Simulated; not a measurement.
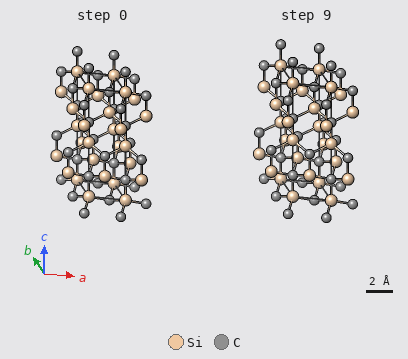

The structure of a crystal of SiC (built on the 4H polytype type) before (left) and after (right) a relaxation, at one scale.

A ball-and-stick model of the cell of the calculation, seen from a free direction.

Theory: DFT, PBE, plane waves, PAW. (plane-wave cutoff 420 eV; k-point mesh 12 × 12 × 4; occupations fermi dirac; smearing width 0.02 eV; no spin polarisation; cell and atoms relaxed; force threshold 0.005 eV/Å)

> Describe what moved and what it gained.

The largest moves relative to the cell, 0.004 Å, are those of C atoms. By element the largest moves are C 0.004 Å, Si 0.002 Å. Cell: a = b 2.958 → 3.094 Å (+4.6 %), c 9.661 → 10.129 Å (+4.8 %). Volume +14.7 %. Near-neighbour distances that change, for instance: C–Si 1.812 → 1.899 Å. The space group stays P6_3mc (No. 186). The energy falls by 1.148 eV per cell of the calculation in 6 accepted moves (9 points after the start). Largest force component: 0.2 eV/Å at the start, 0.0009 eV/Å at the end. Pressure: 38.13 GPa at the start and 0.02 GPa at the end. The line search rejected the trial step at point 4 of the run, counted from 0. The SCF was repeated twice at an unchanged geometry on a basis and grid sized afresh for the cell, which shifted the energy by 37.3 meV per cell of the calculation at most.

Time and hardware: the PBE relaxation behind this (8 atoms in its input) took 26 s of wall time on 2 threads of AMD EPYC 7R13 (Zen 3), with a peak memory of 0.61 GiB. Command: `dft run input.yaml --threads 2 --pin off --max-ram 20275MiB --backend cpu --events-out ev --progress --plain --runs-dir out`. The host was shared, so the time is rough. The program was a development build.
